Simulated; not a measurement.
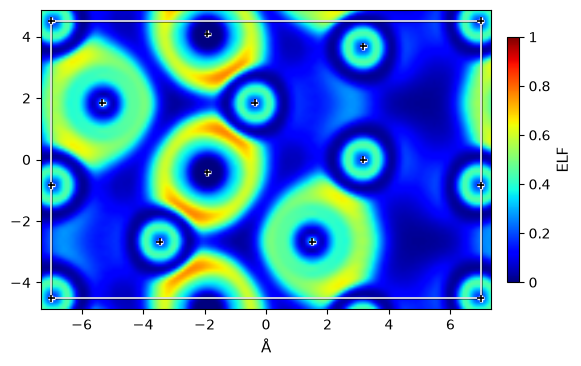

The ELF on a plane through atoms (crosses mark nuclei in the plane).

Method: DFT, r2SCAN+rVV10, plane waves, PAW.

Candidates:
A. BiTeRh, a = 3.96 Å, b = 4.19 Å, c = 10.72 Å, α = 90.00°, β = 90.00°, γ = 90.00°. Space group Pmmn; a cell that goes back to a database of computed crystals (as listed there, or changed since), not necessarily the ambient phase; started from the CrClO-59 prototype, which need not be the ambient phase; computed without spin polarisation.
B. GeSb$_{2}$Te$_{4}$, a = 7.79 Å, b = 7.79 Å, c = 7.47 Å, α = 90.00°, β = 90.00°, γ = 90.00°. Space group I422; a cell that goes back to a database of computed crystals (as listed there, or changed since), not necessarily the ambient phase; started from the SrAl2Te4-97 prototype, which need not be the ambient phase.
C. Mg$_{3}$BiSb, a = 4.29 Å, b = 13.96 Å, c = 9.04 Å, α = 90.00°, β = 90.00°, γ = 90.00°. Space group Cmcm; a cell that goes back to a database of computed crystals (as listed there, or changed since), not necessarily the ambient phase; started from the V3AsC-63 prototype, which need not be the ambient phase.

Which candidate gave the map?

Answer. Candidate C: Mg$_{3}$BiSb on the (100) plane of the conventional cell, which holds Mg, Bi and Sb. Mg–Sb (2.74 Å): the ELF peaks at about 0.75 in the valence shell of Sb, 1.4 Å from its nucleus, and is about 0.75 at the midpoint. Mg–Bi (3.15 Å): the ELF peaks at about 0.65 in the valence shell of Bi, 1.7 Å from its nucleus, and is about 0.65 at the midpoint.

Wall-clock times: r2SCAN+rVV10 single point (2 runs, 6 to 10 atoms), 60 to 62 s each on 2 to 4 threads; r2SCAN+rVV10 relaxation (7 atoms), 96 s on 4 threads. They ran on Arm Neoverse V2. Launch command of the longest: `dft run input.yaml --threads 4 --pin off --max-ram 4608MiB --backend cpu --events-out ev --progress --plain --runs-dir out`. This isn't a like-for-like benchmark. The hosts were shared, so the times are rough. The program was a development build.
